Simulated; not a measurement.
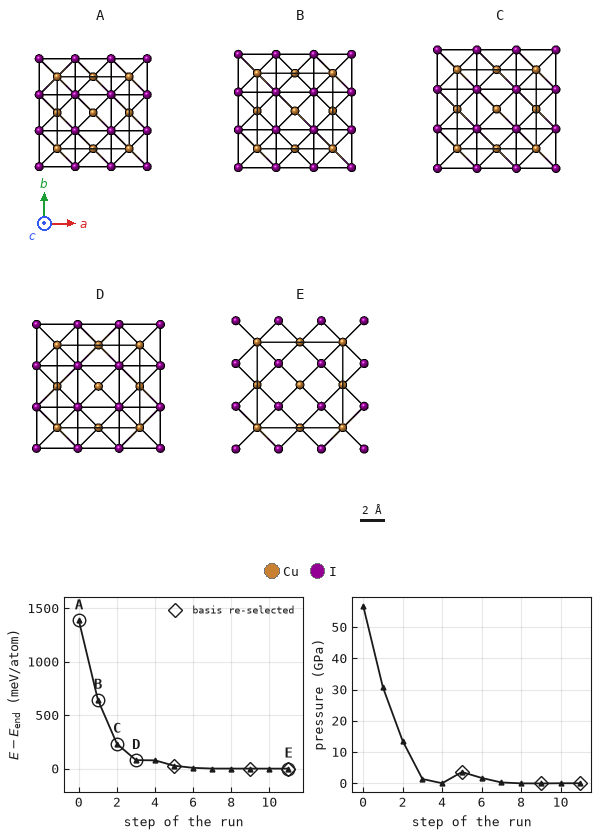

Frames of a relaxation of a crystal of CuI2 (a generated structure, set up in Fm-3m), marked on the history of the run. Style: ball-and-stick. Shown: the conventional cell (4 times the calculation's cell), along the c axis. Lengths and directions refer to the drawn axes.

Case: cell and atoms relaxed from a first guess.

All numbers below come from DFT, PBE, PAW with the program's default frozen-core files, scalar-relativistic.

Input
```yaml
crystal:
  lattice:
    - [0.0, 3.016872344, 3.016872344]
    - [3.016872344, 0.0, 3.016872344]
    - [3.016872344, 3.016872344, 0.0]
  atoms:
    - { symbol: Cu, position: [0.0, 0.0, 0.0] }
    - { symbol: I, position: [0.25, 0.25, 0.25] }
    - { symbol: I, position: [0.75, 0.75, 0.75] }
kpoints:
  mp_grid: { grid: [12, 12, 12] }
scf:
  occupations: { method: fermi_dirac, width: 0.03 }
hamiltonian:
  xc: pbe
  pseudopotentials: { kind: paw }
output:
  forces: true
  stress: true
  write_density: true
  write_potential: true
  elf: true
  volumetric_format: npy
relax:
  f_tol: 0.005
  max_steps: 80
  cell: {}
```

Command:
```bash
dft run input.yaml --threads 1 --pin off --max-ram 3072MiB --backend cpu --events-out ev --progress --plain --runs-dir out
```

Question: Describe the path.

Answer: No atom moves by more than 0.005 Å relative to the cell. The drawn cell changes as follows: a = b = c 6.034 → 7.172 Å (+18.9 %); the volume changes by +67.9 %. Near-neighbour distances that change, for instance: I2–I3 3.017 → 3.586 Å, Cu1–I2 2.613 → 3.106 Å. The space group stays Fm-3m (No. 225). The energy falls by 1386 meV per atom in 8 accepted moves (11 points after the start). All forces vanish by symmetry, so only the cell relaxes. The pressure goes from 56.88 to 0.00 GPa. The SCF was repeated 3 times at an unchanged geometry on a basis and grid sized afresh for the cell, which shifted the energy by 50.5 meV per atom at most. Energy changes below include the shifts from bases selected anew. From step 0 to 1: volume +15.3 %, energy −743 meV per atom. From step 1 to 2: volume +14.6 %, energy −412 meV per atom. From step 2 to 3: volume +14.3 %, energy −152 meV per atom. From step 3 to 11: volume +11.1 %, energy −79.3 meV per atom.

```csv
step,"E − E(0), meV/atom","pressure, GPa","volume, Å³/atom",note
0,0.00,56.88,18.305,
1,-742.99,30.71,21.115,
2,-1154.76,13.54,24.199,
3,-1307.07,1.37,27.659,
4,-1308.86,0.00,28.109,
5,-1359.40,3.60,28.109,"same geometry, new basis"
6,-1379.08,1.70,29.336,
7,-1385.81,0.25,30.530,
8,-1385.91,-0.03,30.803,
9,-1386.36,-0.06,30.803,"same geometry, new basis"
10,-1386.39,0.00,30.742,
11,-1386.37,0.00,30.742,"same geometry, new basis"
```

Limits of the set-up: an odd number of electrons was run without spin polarisation, which fails if the electron would localise.

The run behind this (3 atoms in its input) took 2.2 min on one thread (processor not recorded). The program was a development build.
